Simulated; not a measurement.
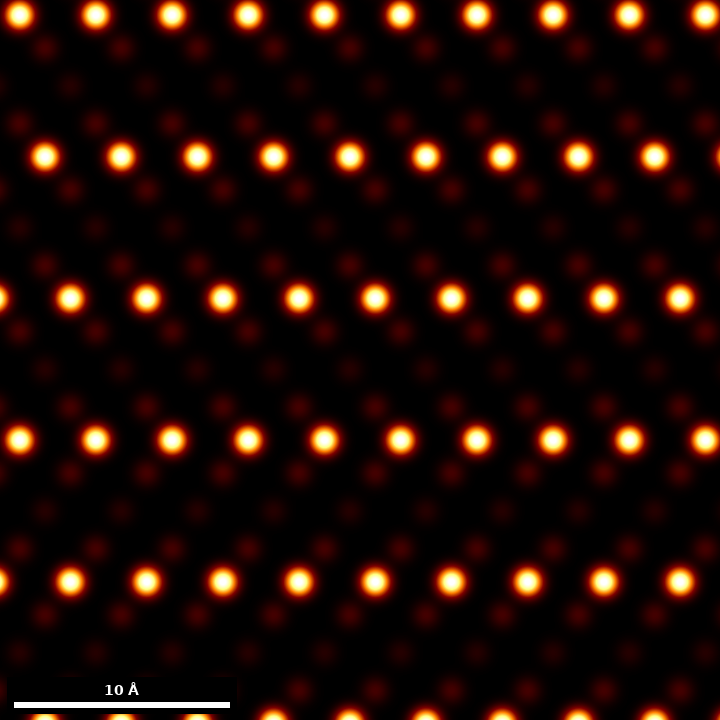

Dark-field STEM-like image of NaCeS$_{2}$ (R-3m, No. 166) along [100]. Simulated incoherent Z contrast: every atom adds Z^1.6 spread by a probe of 1.02 Å full width; channelling and multiple scattering are left out.

One planar defect was built into the perfect crystal by geometry alone, without relaxation. Host structure: the input geometry of an electronic-structure calculation (not necessarily at equilibrium); the starting structure was generated, so it need not be a known form of this composition.

Find the planar defect and say what kind it is.

Answer. A twin boundary runs horizontally about 20 Å below the top edge. The part above it is the mirror image of the part below, so slanted rows of columns change direction there; the row on the boundary belongs to both.

The run behind this (4 atoms in its input, 2 SCF iterations) needed 59 s (wall time) on 4 threads (processor not recorded). The program was a development build.
